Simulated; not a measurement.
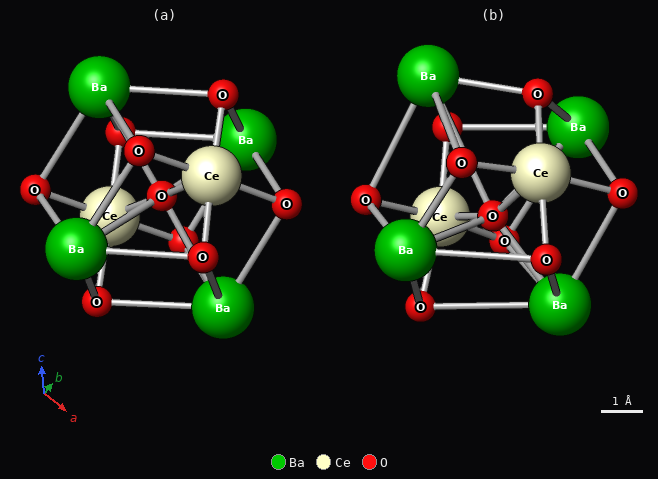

The structure of crystalline BaCeO3 (a generated structure, set up in P1) before (left) and after (right) a relaxation, at one scale.

Style: ball-and-stick. Shown: the atoms within 4.2 Å of the atom that moves most (axes of the cell of the calculation), slightly off an axis.

Method: DFT PBEsol+U, scalar-relativistic, plane waves, PAW. (plane-wave cutoff 420 eV; k-point mesh 2 × 2 × 2; occupations gaussian; smearing width 0.02 eV; mesh shifted by (0.5, 0.5, 0.5); U Ce 4.5 eV; no spin polarisation; atoms relaxed in a fixed cell; force threshold 0.03 eV/Å; at most 25 steps)

**Describe what moved and what it gained.**

An O atom moves most: 0.51 Å along [1 −2 −2]. By element the largest moves are O 0.51 Å, Ba 0.34 Å, Ce 0.10 Å. The lattice vectors keep their values. Among the contacts that change: Ba–O 3.084 → 3.762 Å, Ba–O 3.125 → 3.773 Å, Ba–O 3.055 → 3.620 Å, Ba–O 3.178 → 3.730 Å. Bond angles that change, for instance: Ce–O–Ce 175.8° → 153.4°, Ba–O–Ce 91.4° → 107.4°, Ba–O–Ba 90.1° → 103.8°. The space group (tolerance 0.01 Å) goes from P1 (No. 1) to Cm (No. 8). The energy falls by 1.211 eV per cell of the calculation in 10 accepted moves (12 points after the start). Largest force component: 2 eV/Å at the start, 0.0034 eV/Å at the end. 2 steps only repeated the SCF at the same geometry. The forces were under the threshold at step 7 (counted from 0), but the run went on from there. Cost: 72 s on 8 threads of AMD EPYC 7R43 64-Core Processor (Zen 3) (shared host), peak memory 1.2 GiB.
